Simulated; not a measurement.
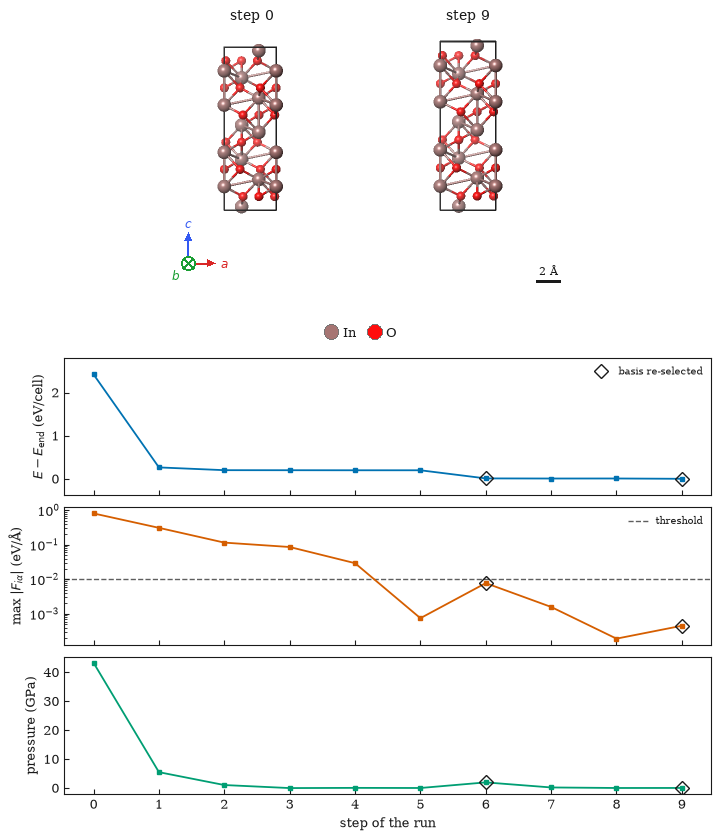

First and last geometry of a relaxation of crystalline In2O3 (built on the corundum type), with the history of the run. A ball-and-stick model of the conventional cell (3 times the calculation's cell), seen along the b axis. Lengths and directions refer to the drawn axes.

All numbers below come from DFT, PBEsol, plane waves, PAW. Set-up: plane-wave cutoff 420 eV; k-point mesh 6 × 6 × 6; occupations fermi dirac; smearing width 0.03 eV; no spin polarisation; cell and atoms relaxed; force threshold 0.01 eV/Å; at most 120 steps.

Q: What do the curves and the structures tell?

A: It converged. The largest moves relative to the cell, 0.050 Å, are those of O atoms. Largest moves by element: O 0.050 Å, In 0.036 Å. The volume changes by +17.9 %, with a = b 5.164 → 5.512 Å (+6.7 %), c 14.047 → 14.535 Å (+3.5 %). Some distances before and after: In–In 3.043 → 3.259 Å, In–In 2.950 → 3.124 Å, In–O 1.997 → 2.130 Å, In–O 2.158 → 2.258 Å. Among the angles between lasting bonds that change: In–O–In 119.4° → 116.2°. The space group stays R-3c (No. 167). Over 7 accepted moves (9 points after the start) the energy falls by 2.419 eV per cell of the calculation. Largest force component: 0.81 eV/Å at the start, 0.00045 eV/Å at the end. The pressure goes from 43.26 to 0.01 GPa. At 2 points the geometry stayed and the basis and grid were re-selected for the new cell (energy shift of 0.189 eV per cell of the calculation at most each time).

Timing: the PBEsol relaxation behind this (10 atoms in its input) took 22 s (wall time) on 4 threads of Arm Neoverse V2, with a peak memory of 0.48 GiB. Launch command: `dft run input.yaml --threads 4 --pin off --max-ram 4608MiB --backend cpu --events-out ev --progress --plain --runs-dir out`. The host was shared with other jobs. The program was a development build.
